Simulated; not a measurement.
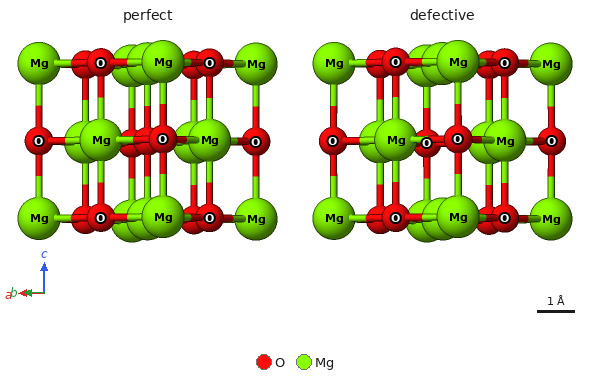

Left: perfect MgO. Right: the same region with one point defect, after relaxing the atoms in a supercell of 64 sites. The picture is a ball-and-stick view of the atoms within 3.8 Å of one point, seen from a free direction.

Method: DFT, PBEsol, PAW, plane waves. (plane-wave cutoff 420 eV; k-point mesh 1 × 1 × 1; mesh shifted by (0.25, 0.25, 0.25); collinear spin) Fermi-Dirac smearing of 0.01 eV. A uniform background neutralises the charged cell. The axes drawn are those of the host's conventional cell.

Question: Which defect is it?

Answer: An oxygen atom is taken out (a vacancy).

The charge state of the cell is −1.

Question: How does the lattice respond?

Answer: Around the empty O site the host had 6 Mg at 2.11 Å; after relaxation the nearest atoms are 6 Mg at 2.11 Å. The cell's net moment is 0.98 μB.

Limits of the set-up: the periodic images lie only 8.4 Å apart, so the values are limited by the cell's size; the cell is charged, on a uniform background, and energies carry no finite-size correction.

Time and hardware: the PBEsol relaxation behind this (63 atoms in its input) took 3.5 s of wall time on one NVIDIA GB200 GPU, with 8 threads of Arm Neoverse V2. The machine was shared, and the program was a development build.
